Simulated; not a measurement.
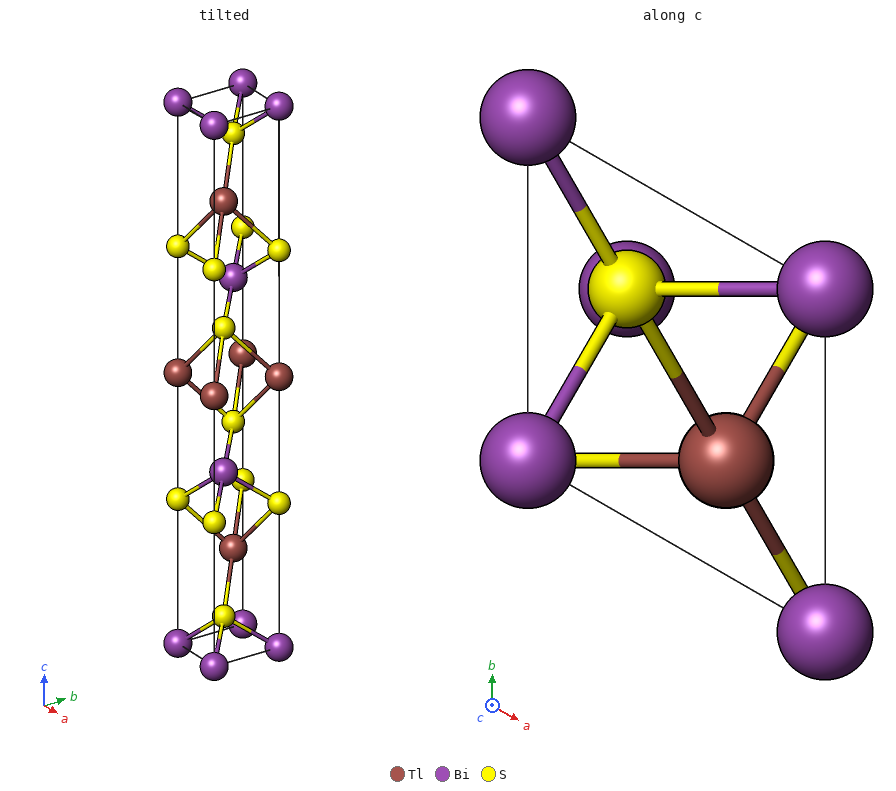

Ball-and-stick representation of a periodic structure, projected slightly off an axis and along the c axis. The conventional unit cell is drawn as a box.

Sticks mark Bi–S up to 3.29 Å, S–Tl up to 3.89 Å (cut-off distances).

Question: Work out the formula from the picture.

Answer: TlBiS2. The cell holds 3 Tl, 3 Bi, 6 S, counting shared atoms by their share.

Question: What kind of lattice is this?

Answer: Rhombohedral (trigonal R) lattice; the crystal system is trigonal.

Question: Is the bonded network molecular, chain-like, layered or three-dimensional?

Answer: The bonds build a three-dimensional framework.

The structure comes from a structure type known for this compound. It was relaxed at fixed volume with the program, DFT PBE, scalar-relativistic, plane waves, PAW.

The PBE fixed-volume relaxation behind this (4 atoms in its input) took 66 s on 2 threads of Arm Neoverse N1, with a peak memory of 0.59 GiB. The host was shared with other jobs. The program was a development build.
